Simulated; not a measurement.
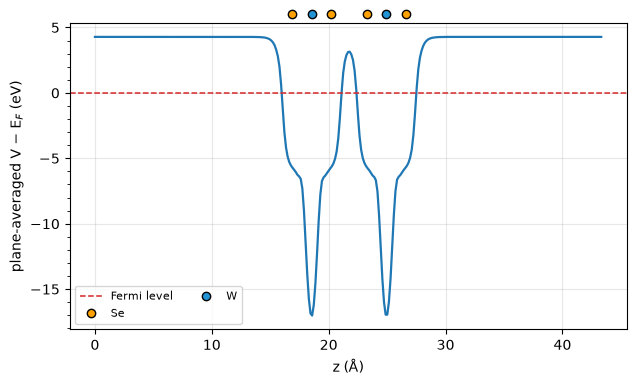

Figure. WSe2. Plane average of the electrostatic potential (local pseudopotential plus Hartree) felt by an electron across the slab. Circles mark the heights of the atoms.

The calculation used DFT PBE+D3(BJ), scalar-relativistic, plane waves, PAW.

In a PAW calculation such maps are meaningful between the atoms, not at the nuclei.

> How far above the Fermi level of the calculation is the vacuum level?

4.3 eV. The slab has a gap, so the Fermi level lies inside it and this isn't a work function in the metallic sense.

> How thick is the slab, and how wide the vacuum?

The outermost nuclei are 9.8 Å apart, in 6 atomic planes; the empty part of the cell is 33.7 Å wide.

The PBE+D3(BJ) relaxation behind this (6 atoms in its input) took 7.2 s of wall time on 8 threads of AMD EPYC 9R45 (Zen 5), with a peak memory of 1.4 GiB. The host was shared, and the program was a development build.
